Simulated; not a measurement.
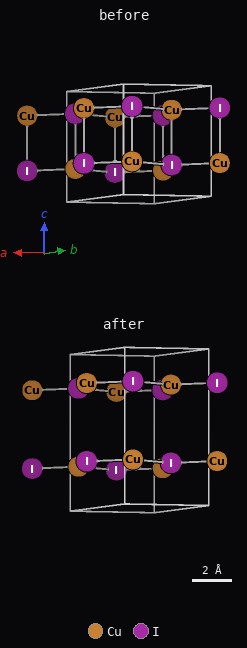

The structure of a crystal of CuI (built on the h-MgO (five-fold) type) before (top) and after (bottom) a relaxation, at one scale.

The picture is a ball-and-stick view of the cell of the calculation, repeated 2 × 2 × 1 with one cell outlined, seen from a free direction.

Method: DFT, PBE, plane waves, PAW. Set-up: plane-wave cutoff 420 eV; k-point mesh 6 × 6 × 4; occupations fermi dirac; smearing width 0.02 eV; no spin polarisation; cell and atoms relaxed; force threshold 0.005 eV/Å.

### Describe what moved and what it gained.

No atom moves by more than 0.005 Å relative to the cell. Cell: a = b 4.571 → 4.390 Å (−4.0 %), c 5.714 → 8.096 Å (+41.7 %). Volume +30.7 %. Near-neighbour distances that change, for instance: Cu–I 2.857 → 4.048 Å, Cu–I 2.639 → 2.535 Å. Near contacts open: Cu–I (2.86 → 4.05 Å). The space group stays P6_3/mmc (No. 194). The energy falls by 0.433 eV per cell of the calculation in 14 accepted moves (17 points after the start). All forces vanish by symmetry, so only the cell relaxes. The pressure goes from 3.30 to 0.03 GPa. The SCF was repeated 3 times at an unchanged geometry on a basis and grid sized afresh for the cell, which shifted the energy by 32.7 meV per cell of the calculation at most. The run took about 2.9 core-minutes on a shared host.
